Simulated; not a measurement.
## Run report: Ga₂AsP, band-structure calculation (part 1 of 2)

The run: band-structure calculation of Ga₂AsP (8 atoms in the cell). Method and program: DFT, PBE with spin-orbit coupling, plane waves, PAW.

The structure was built on a prototype by a generator; it need not be a known phase. The geometry comes from this level: r2SCAN.

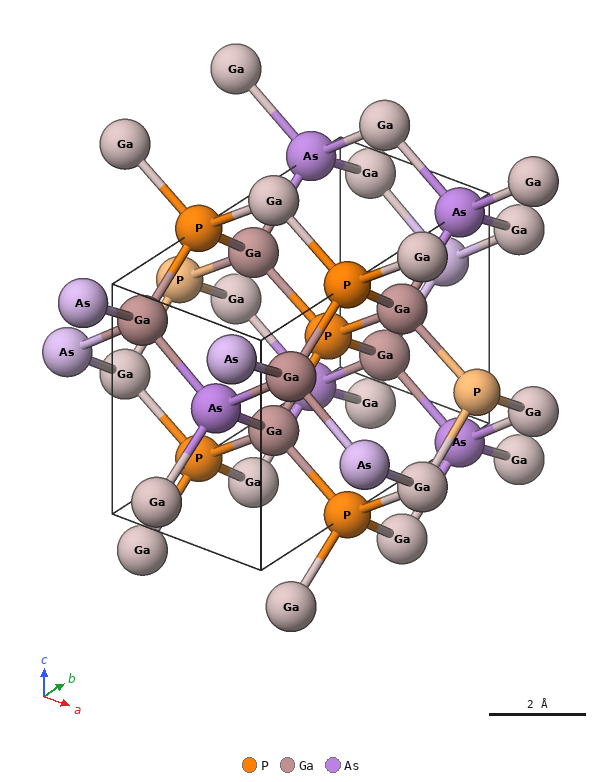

Figure 1. The input geometry (ball-and-stick view of the cell of the calculation, seen at an oblique angle; neighbours outside the cell are drawn fainter). An atom can appear more than once, as a periodic image. Near neighbours in the periodic cell (some may lie outside the picture): P has 4 Ga at 2.36 to 2.38 Å; Ga has 1 As at 2.45 Å and 3 P at 2.37 to 2.38 Å; As has 4 Ga at 2.43 to 2.45 Å; Ga has 3 As at 2.43 to 2.45 Å and 1 P at 2.36 Å.

Key numbers:

- outcome: converged
- space group (tolerance 0.01 Å): Pmn2₁ (31)
- electrons treated: 92
- free energy: −26359.3096 eV
- Fermi energy: 8.267 eV
- gap on the k-point mesh: 1.01 eV
- net moment of the cell: 0.00 μB
- integrated absolute moment: 0.00 μB
- pressure: 2.62 GPa
- largest force (length of the vector): 0.047 eV/Å
- hardware: 4 threads of Arm Neoverse V2, 24 GiB of memory available, shared host
- wall time: 1.9 min (CPU time 7.6 min)
- peak memory: 2.5 GiB

Input file:
```yaml
crystal:
  lattice:
    - [3.931657012, 0.0, 0.0]
    - [0.0, 7.8625377983, 0.0]
    - [0.0, 0.0, 5.5514746501]
  atoms:
    - { symbol: P, position: [0.0, 0.3789304982, 6.64985e-05] }
    - { symbol: Ga, position: [0.5, 0.3815159764, 0.241901185] }
    - { symbol: P, position: [0.5, 0.6210695018, 0.5000664985] }
    - { symbol: Ga, position: [0.0, 0.6184840236, 0.741901185] }
    - { symbol: As, position: [0.0, 0.8715428762, -0.000226769] }
    - { symbol: Ga, position: [0.5, 0.8681409932, 0.2582590855] }
    - { symbol: As, position: [0.5, 0.1284571238, 0.499773231] }
    - { symbol: Ga, position: [0.0, 0.1318590068, 0.7582590855] }
kpoints:
  mp_grid: { grid: [6, 4, 6] }
  band_path:
    path:
      - [0.0, 0.0, 0.0]
      - [0.5, 0.0, 0.0]
      - [0.5, 0.5, 0.0]
      - [0.0, 0.5, 0.0]
      - [0.0, 0.0, 0.5]
      - [0.5, 0.0, 0.5]
      - [0.5, 0.5, 0.5]
      - [0.0, 0.5, 0.5]
    npoints: 1
hamiltonian:
  xc: pbe
scf:
  occupations: { method: fermi_dirac, width: 0.02 }
  n_extra_bands: 12
magnetization:
  noncollinear: true
  spin_orbit: true
output:
  forces: true
  stress: true
  eigenvalues: true
  write_density: true
  write_potential: true
  elf: true
  volumetric_format: npy
```

Launch command:
```bash
dft run input.yaml --threads 4 --pin off --max-ram 6451MiB --backend cpu --events-out ev --progress --plain --runs-dir out
```

What the program printed:
```
scf.n_extra_bands = 12 over 92 filled bands (N_el = 92.0): the run solves 104 bands
Engine: dft, aarch64-unknown-linux-gnu
Pseudopotentials: kind: paw_fr
Pseudopotential: P, paw_fr, valence charge 5, recommended cutoff 420 eV (normal), P.paw#standard-fr
Pseudopotential: Ga, paw_fr, valence charge 13, recommended cutoff 420 eV (normal), Ga.paw#standard-fr
Pseudopotential: As, paw_fr, valence charge 15, recommended cutoff 420 eV (normal), As.paw#standard-fr
Functional definition: PBE
  parameter kappa = 0.804
  parameter beta = 0.06672455060314922
  exchange = pbe_x(kappa = kappa, mu = beta*pi^2/3)
  correlation = pbe_c(beta = beta)
non-collinear run that drives no moment, with spin-orbit: no starting moment large enough to seed its density (crystal.atoms[].spin), no starting occupations that ask for one, no magnetisation constraint and no magnetic field, so the semilocal B_xc is pinned to zero
Crystal: 8 atoms, lattice volume = 171.612 Å³
Basis set: ecut = 420 eV, 3389 PW (Γ), exchange–correlation on 54×108×80 points (8 copies of the dense FFT grid, shifted against one another)
Bands: 104, of which v1, the nominal top of the filled ones, is band 92 counted from 1 (91 counted from 0)
Symmetry: 4 space group operations + 4 with time reversal
Magnetic group: BNS 31.124 (UNI 222), of the structure as read, at distance tolerance 5.6e-5 Å
k-points: 48 of 144 (time reversal used)
Projection manifold: j_resolved (fully-relativistic pseudo-atomic orbitals)
Non-local potential: P, projectors of the file, l = 0: 2, l = 1: 4, l = 2: 4
Non-local potential: Ga, projectors of the file, l = 0: 2, l = 1: 4, l = 2: 6, l = 3: 2
Non-local potential: As, projectors of the file, l = 0: 2, l = 1: 4, l = 2: 6, l = 3: 2
PAW form: soft (Blöchl's): semilocal exchange-correlation on the pseudo side does not see the compensation charge
PAW one-centre angular grid: P, 110 points (default); XC on 64 Gauss nodes
PAW one-centre angular grid: Ga, 590 points (default); XC on 64 Gauss nodes
PAW one-centre angular grid: As, 590 points (default); XC on 64 Gauss nodes
Initial density: superposition of atomic densities (chi_scale 0.1, normalization cell, long waves kept (reshape's long-wave potential 0.09 eV rms))
Initial wavefunctions: pseudopotential atomic-orbital guess
Functional: x = pbe(κ = 0.804, μ = 0.2195149727645171), c = pbe(β = 0.06672455060314922)
SCF iter   1: F=—  HF=-26359.849832 eV  |F-HF|=—  |Δ(HF+E_count)|=         —  Δρ=4.11e-2  dr2=2.61e0  dr2_m=0.00e0 (ungated)  ethr=3.10e-3  |M|=0.00e0 ∫|m|=0.00e0 μB  |m|>n=0.0e0 m-floor=0.0e0 τ_xc=0.0e0  β_m=0.30  ⟨swp⟩=7.4  Hψ=23729  notcnv=0
preconditioner: auto → Resta (q_TF=auto, 2.459 Å⁻¹)  ε∞=4.2  [insulator: Δε(μ)=0.869 eV  Ē_g=13.527 eV  σ=0.020 eV  W_gap=1.00  n_scr=44 (ndim 8)  ℏωp=24.1 eV  f_vac=0.000  D(μ)=0.00/eV (n_scr^D=0)  ε∞_Penn≈4.2]
spin=Noncollinear: Resta preconditioning applied to the charge; magnetization (m_x, m_y, m_z) channels mix plain (no charge-response kernel on spin).
SCF iter   2: F=—  HF=-26359.540381 eV  |F-HF|=—  |Δ(HF+E_count)|=   3.09e-1  Δρ=2.99e-2  dr2=1.30e0  dr2_m=0.00e0 (ungated)  ethr=2.84e-3  |M|=0.00e0 ∫|m|=0.00e0 μB  |m|>n=0.0e0 m-floor=0.0e0 τ_xc=0.0e0  β_m=0.65  ⟨swp⟩=1.4  Hψ=5958  notcnv=0  defer=156
SCF iter   3: F=—  HF=-26359.301024 eV  |F-HF|=—  |Δ(HF+E_count)|=   2.39e-1  Δρ=4.75e-3  dr2=4.78e-2  dr2_m=0.00e0 (ungated)  ethr=1.41e-3  |M|=0.00e0 ∫|m|=0.00e0 μB  |m|>n=0.0e0 m-floor=0.0e0 τ_xc=0.0e0  β_m=0.75  ⟨swp⟩=2.5  Hψ=6325  notcnv=0  defer=264
SCF iter   4: F=—  HF=-26359.308718 eV  |F-HF|=—  |Δ(HF+E_count)|=   7.69e-3  Δρ=2.18e-3  dr2=6.87e-3  dr2_m=0.00e0 (ungated)  ethr=5.19e-5  |M|=0.00e0 ∫|m|=0.00e0 μB  |m|>n=0.0e0 m-floor=0.0e0 τ_xc=0.0e0  β_m=0.66  ⟨swp⟩=3.0  Hψ=10057  notcnv=0  defer=264
SCF iter   5: F=—  HF=-26359.307246 eV  |F-HF|=—  |Δ(HF+E_count)|=   1.47e-3  Δρ=9.26e-4  dr2=1.69e-3  dr2_m=0.00e0 (ungated)  ethr=7.47e-6  |M|=0.00e0 ∫|m|=0.00e0 μB  |m|>n=0.0e0 m-floor=0.0e0 τ_xc=0.0e0  β_m=0.81  ⟨swp⟩=2.0  Hψ=9456  notcnv=0  defer=264
SCF iter   6: F=—  HF=-26359.309406 eV  |F-HF|=—  |Δ(HF+E_count)|=   2.16e-3  Δρ=3.32e-4  dr2=1.21e-4  dr2_m=0.00e0 (ungated)  ethr=1.84e-6  |M|=0.00e0 ∫|m|=0.00e0 μB  |m|>n=0.0e0 m-floor=0.0e0 τ_xc=0.0e0  β_m=0.70  ⟨swp⟩=2.0  Hψ=8514  notcnv=0  defer=264
SCF iter   7: F=—  HF=-26359.309489 eV  |F-HF|=—  |Δ(HF+E_count)|=   8.32e-5  Δρ=9.24e-5  dr2=1.27e-5  dr2_m=0.00e0 (ungated)  ethr=1.31e-7  |M|=0.00e0 ∫|m|=0.00e0 μB  |m|>n=0.0e0 m-floor=0.0e0 τ_xc=0.0e0  β_m=0.81  ⟨swp⟩=2.0  Hψ=9144  notcnv=0  defer=264
SCF iter   8: F=—  HF=-26359.309552 eV  |F-HF|=—  |Δ(HF+E_count)|=   6.32e-5  Δρ=2.48e-5  dr2=9.53e-7  dr2_m=0.00e0 (ungated)  ethr=1.38e-8  |M|=0.00e0 ∫|m|=0.00e0 μB  |m|>n=0.0e0 m-floor=0.0e0 τ_xc=0.0e0  β_m=0.90  ⟨swp⟩=2.8  Hψ=8551  notcnv=0  defer=264
SCF iter   9: F=-26359.309556 eV  HF=-26359.309556 eV  |F-HF|=2.30e-7  |Δ(HF+E_count)|=   3.38e-6  Δρ=6.60e-6  dr2=7.73e-8  dr2_m=0.00e0 (ungated)  ethr=1.09e-10  |M|=0.00e0 ∫|m|=0.00e0 μB  |m|>n=0.0e0 m-floor=0.0e0 τ_xc=0.0e0  ⟨swp⟩=16.1  Hψ=40984  notcnv=0
SCF 1 converged in 9 iterations: F = -26359.309556 eV  dr2 = 7.73e-8
  greatest PAW one-centre occupation: 0.999 electrons in one spin orbital (limit 2), on the As atom at site 6 (counted from 0), in its partial waves of l = 2
NSCF: frozen V_eff on 8 k-points
SCF converged after 9 iterations
Magnetization: |M| = 0.0000 μB,  M = (+0.0000, +0.0000, +0.0000) μB
Absolute magnetization: 0.0000 μB (∫|m|)
  site 0: m = (+0.0000, +0.0000, +0.0000) μB, |m| = 0.0000 μB  (R = 0.97 Å)
  site 1: m = (+0.0000, +0.0000, +0.0000) μB, |m| = 0.0000 μB  (R = 0.98 Å)
  site 2: m = (+0.0000, +0.0000, +0.0000) μB, |m| = 0.0000 μB  (R = 0.97 Å)
  site 3: m = (+0.0000, +0.0000, +0.0000) μB, |m| = 0.0000 μB  (R = 0.98 Å)
  site 4: m = (+0.0000, +0.0000, +0.0000) μB, |m| = 0.0000 μB  (R = 1.00 Å)
  site 5: m = (+0.0000, +0.0000, +0.0000) μB, |m| = 0.0000 μB  (R = 0.97 Å)
  site 6: m = (+0.0000, +0.0000, +0.0000) μB, |m| = 0.0000 μB  (R = 1.00 Å)
  site 7: m = (+0.0000, +0.0000, +0.0000) μB, |m| = 0.0000 μB  (R = 0.97 Å)
Free energy (F): -26359.309556 eV
Harris-Foulkes:  -26359.309556 eV  (|F-HF|=2.30e-7)
Internal energy: -26359.309556 eV  (E = F + TS)
E sigma→0 (E₀):  -26359.309556 eV
Fermi energy:    8.266626 eV
--- Per-component energies (eV) ---
  E_band       = -747.084414
  E_kinetic    = 811.268203
  E_local      = -12760.944011  (includes V_loc(G=0)·N_el)
  E_nonlocal   = 427.158426
  E_hartree    = 6243.349878
  E_xc         = -558.365143
  E_vxc        = -512.859566  (∫ρ·V_xc dr)
  E_paw        = -12767.217103  (= ΣΔE_a)
  E_vpaw       = -1198.402377  (= ΣTr[D̂ρ^β])
  E_aug_tail   = -0.000432  (compensation charges beyond the density's cutoff)
  E_ewald      = -7754.559374
  E_smearing   = -0.000000  (= −TS)
  E_closure    = 0.000000  (closes the sum)
  Σ components = -26359.309556   (vs F -26359.309556, Δ=0.00e0)
--- Forces (eV/Å), atoms counted from 1 ---
  atom   1  P      0.00000000     0.00678066     0.01234702
  atom   2  Ga     0.00000000     0.02931982    -0.03155439
  atom   3  P      0.00000000    -0.00678066     0.01234702
  atom   4  Ga     0.00000000    -0.02931982    -0.03155439
  atom   5  As     0.00000000    -0.00500513    -0.01434868
  atom   6  Ga     0.00000000    -0.03234799     0.03356022
  atom   7  As     0.00000000     0.00500513    -0.01434868
  atom   8  Ga     0.00000000     0.03234799     0.03356022
  max |Σ_I F_I| component: 8.35e-6 eV/Å
--- Stress (GPa, compression-positive) ---
        2.637603       0.000000       0.000000
        0.000000       2.622861       0.000000
        0.000000       0.000000       2.602039
  P = ⅓ Tr σ = 2.6208 GPa (26.208 kbar)
--- Band table (eV; the first three rows and the last of 48) ---
  k-point 0: bands = ["-27.7429", "-27.7429", "-27.7425", "-27.7425", "-27.7391", "-27.7391", "-27.7388", "-27.7388", "-27.0190", "-27.0190", "-27.0184", "-27.0184", "-27.0130", "-27.0130", "-27.0126", "-27.0126", "-27.0108", "-27.0108", "-27.0105", "-27.0105", "-7.3285", "-7.3285", "-7.3070", "-7.3070", "-7.2975", "-7.2975", "-7.2792", "-7.2792", "-7.2548", "-7.2548", "-7.2284", "-7.2284", "-7.2209", "-7.2209", "-7.2108", "-7.2108", "-6.8994", "-6.8994", "-6.8657", "-6.8657", "-6.8401", "-6.8401", "-6.8258", "-6.8258", "-6.8125", "-6.8125", "-6.8073", "-6.8073", "-6.8003", "-6.8003", "-6.7798", "-6.7798", "-6.7547", "-6.7547", "-6.7502", "-6.7502", "-6.7398", "-6.7398", "-6.7343", "-6.7343", "-4.9559", "-4.9559", "-3.2229", "-3.2229", "-3.1919", "-3.1919", "-2.2021", "-2.2021", "0.8657", "0.8657", "2.1048", "2.1048", "2.1287", "2.1287", "4.2606", "4.2606", "4.2776", "4.2776", "4.9055", "4.9055", "4.9734", "4.9734", "6.3576", "6.3576", "6.4795", "6.4795", "7.5015", "7.5015", "7.6974", "7.6974", "7.7613", "7.7613", "8.7706", "8.7706", "9.1712", "9.1712", "9.3324", "9.3324", "10.5321", "10.5321", "10.6399", "10.6399", "11.3349", "11.3349"]
  k-point 1: bands = ["-27.7429", "-27.7429", "-27.7425", "-27.7425", "-27.7391", "-27.7391", "-27.7389", "-27.7389", "-27.0190", "-27.0190", "-27.0185", "-27.0185", "-27.0129", "-27.0129", "-27.0126", "-27.0126", "-27.0107", "-27.0107", "-27.0105", "-27.0105", "-7.3261", "-7.3261", "-7.3061", "-7.3061", "-7.2967", "-7.2967", "-7.2816", "-7.2816", "-7.2542", "-7.2542", "-7.2298", "-7.2298", "-7.2226", "-7.2226", "-7.2128", "-7.2128", "-6.8954", "-6.8954", "-6.8664", "-6.8664", "-6.8397", "-6.8397", "-6.8276", "-6.8276", "-6.8138", "-6.8138", "-6.8075", "-6.8075", "-6.7997", "-6.7997", "-6.7825", "-6.7825", "-6.7563", "-6.7563", "-6.7504", "-6.7504", "-6.7393", "-6.7393", "-6.7346", "-6.7346", "-4.8415", "-4.8415", "-3.1990", "-3.1990", "-3.1555", "-3.1555", "-2.5514", "-2.5514", "1.3476", "1.3476", "1.7429", "1.7429", "1.7637", "1.7637", "4.8021", "4.8021", "4.8287", "4.8287", "5.0184", "5.0184", "5.1082", "5.1082", "6.3555", "6.3555", "6.5040", "6.5040", "6.5853", "6.5853", "7.2785", "7.2785", "7.4311", "7.4311", "9.1088", "9.1088", "9.6800", "9.6800", "9.7390", "9.7390", "10.3207", "10.3207", "10.4140", "10.4140", "11.1541", "11.1541"]
```
